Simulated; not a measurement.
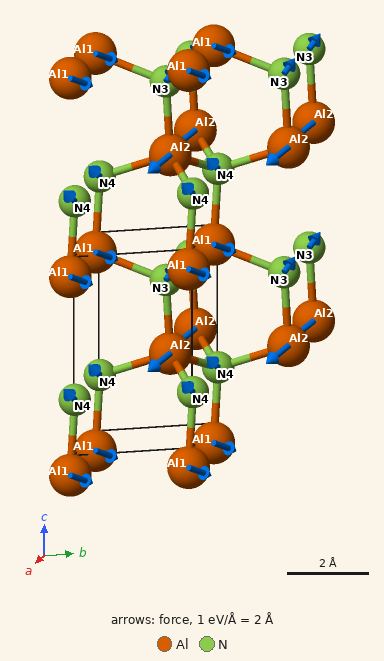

Starting geometry of crystalline AlN (built on the CdTe-36 type type) with the computed forces as blue arrows. The picture is a ball-and-stick view of the cell of the calculation, repeated 2 × 2 × 2 with one cell outlined, seen slightly off an axis.

All numbers below come from an electronic-structure code, DFT, PBEsol, plane waves, PAW. Settings: plane-wave cutoff 420 eV; k-point mesh 9 × 9 × 4; occupations fermi dirac; smearing width 0.03 eV; no spin polarisation; cell and atoms relaxed; force threshold 0.01 eV/Å; at most 120 steps.

What follows when this structure is relaxed?

Answer. It isn't relaxed: the largest force vector, on Al atoms, is 0.46 eV/Å. The atoms end up moving mostly along the starting forces (cosine between the two patterns 0.92). After 4 accepted moves (6 points after the start) the energy has fallen by 17.7 meV per atom. The largest force component goes from 0.43 to under 0.0001 eV/Å. Pressure: −3.18 GPa at the start and 0.00 GPa at the end. At 2 points the geometry stayed and the basis and grid were re-selected for the new cell (energy shift of 0.4 meV per atom at most each time). The largest moves relative to the cell, 0.085 Å, are those of N3 and N4. N4 goes roughly along [3 −3 1]. Largest moves by element: N 0.085 Å, Al 0.083 Å. Cell: a = b 3.103 → 3.114 Å (+0.4 %), c 5.068 → 4.984 Å (−1.7 %), γ 119.4° → 120.0°. Volume −1.6 %. Among the contacts that change: Al1–N3 1.910 → 1.892 Å, Al1–N4 1.909 → 1.904 Å. Among the angles between lasting bonds that change: N3–Al2–N4 114.4° → 108.1°, Al1–N4–Al2 104.5° → 108.1°, Al1–N4–Al2 111.7° → 108.1°. The space group (tolerance 0.01 Å) goes from Cmc2_1 (No. 36) to P6_3mc (No. 186).

Run time: the PBEsol relaxation behind this (4 atoms in its input) needed 7.7 s (wall time) on 2 threads of AMD EPYC 7R13 (Zen 3), with a peak memory of 0.56 GiB. Command: `dft run input.yaml --threads 2 --pin off --max-ram 20275MiB --backend cpu --events-out ev --progress --plain --runs-dir out`. The host was shared, so the time is rough. The program was a development build.
